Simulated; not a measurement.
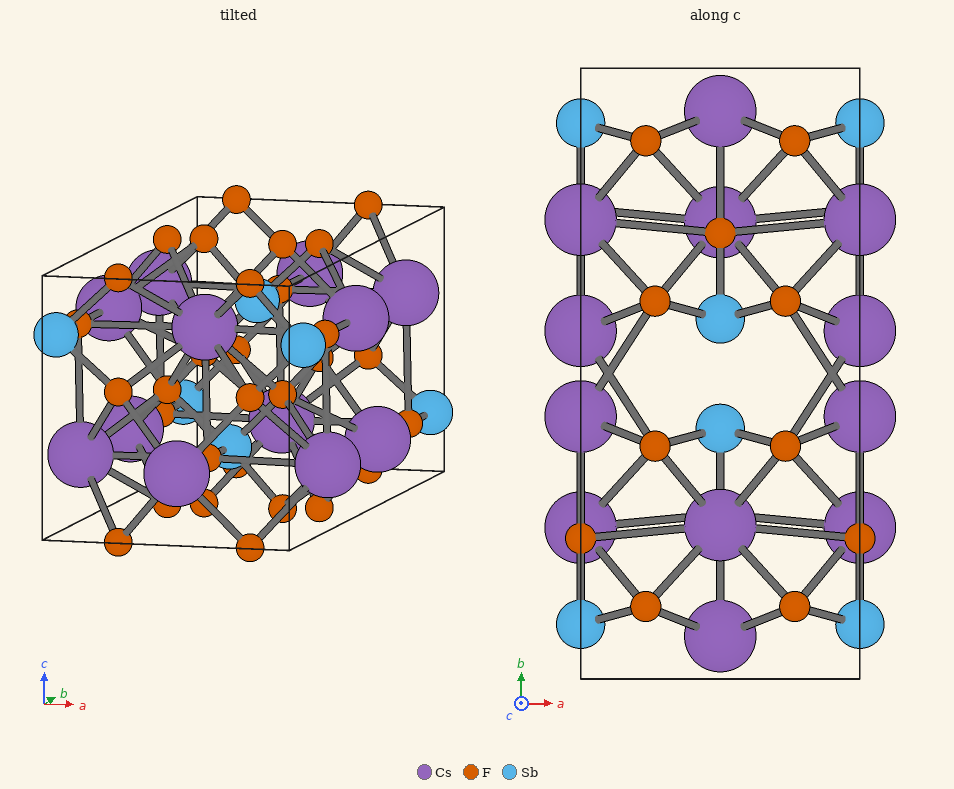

Drawn in the ball-and-stick manner and seen slightly off an axis and along the c axis. Atoms at the boundary of the conventional unit cell (the box) are drawn once for each face, edge or corner they touch. Cell: a = 6.58 Å, b = 14.39 Å, c = 6.84 Å, α = 90.00°, β = 90.00°, γ = 90.00°.

About the cell: it is a generated cell, made by putting these elements into a known structure type (the compound may or may not exist in this form), and it is unrelaxed. It was run through an electronic-structure code as a DFT input.

### State composition, symmetry and coordination.

Formula: Cs2SbF5. It belongs to space group Cmcm (No. 63) and has a base-centred orthorhombic lattice. One cell contains 8 Cs, 4 Sb, 20 F, 32 atoms in all. With all contacts inside bonding distance counted, the coordination numbers are Cs 9 to 12 (mean 10.5), Sb 5 and F 5 to 6 (mean 5.2).

The calculation used DFT, PAW plane waves, r2SCAN, with E_cut = 500 eV, k-points about 0.23 Å⁻¹ apart, Fermi-Dirac smearing of 0.1 eV, no spin polarisation.

### How large a gap does the method give, if there is one?

An insulator at this level, with a gap of 5.36 eV on the k-mesh.

### What are the atomic charges by Bader's partition?

Cs +0.92 e; Sb +2.13 e; F -0.81 to -0.76 e.

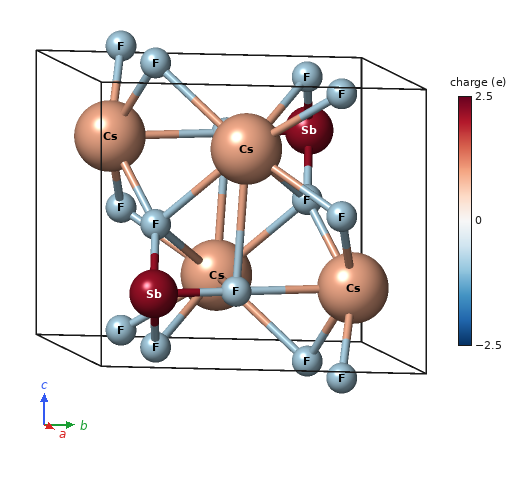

The atoms coloured by those charges. The run's cell of 16 atoms is drawn, so axes and origin can differ from the first picture.

### Is this an equilibrium geometry for the method given?

No. The largest force is 1.78 eV/Å, on Sb. The pressure is -0.1 GPa, close to zero. The stress isn't hydrostatic: its largest component is 0.4 GPa in size.

Timing: the run behind this (16 atoms in its input) took 3.8 min of wall time on one thread (processor not recorded). The program was a development build.
